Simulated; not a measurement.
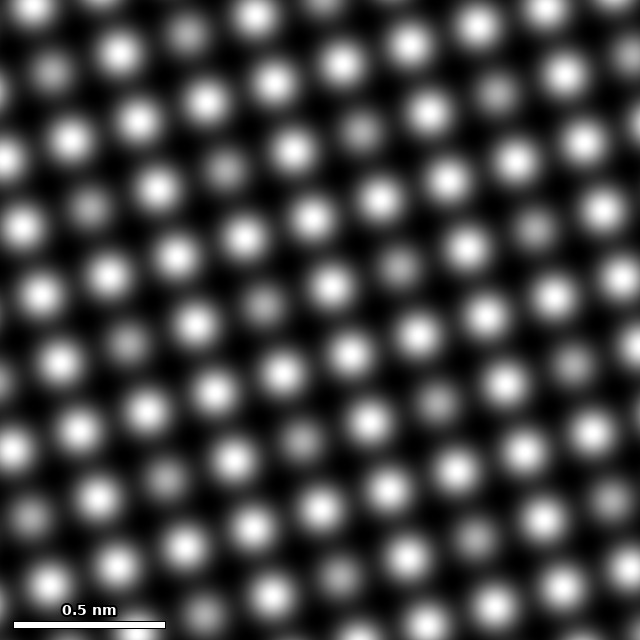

Z-contrast image of TbTl3 (Pm-3m, No. 221) along [001]. Simulated incoherent Z contrast: every atom adds Z^1.7 spread by a probe of 1.30 Å full width; channelling and multiple scattering are left out. The probe carries 15 % of its weight in a tail 2.5 times as wide. Atomic positions: a calculation's starting geometry.

> Describe what the image shows.

The columns repeat on a square net with a repeat of 4.68 Å (plane group p4mm). The brightest columns hold 1 Tl per repeat; in falling brightness follow 1 Tb (about 65 %). Brightness is counted from the darkest point of the image. The shortest distance between visible columns is 2.34 Å in projection. Along the beam the structure repeats every 4.68 Å (by the cell; the image doesn't show it).

```csv
column,atoms along the beam per repeat,peak brightness
Tl,1 Tl,100 %
Tb,1 Tb,65 %
```

The run behind this (4 atoms in its input, 2 SCF iterations) took 9.8 s of wall time on 4 threads (processor not recorded). The program was a development build.
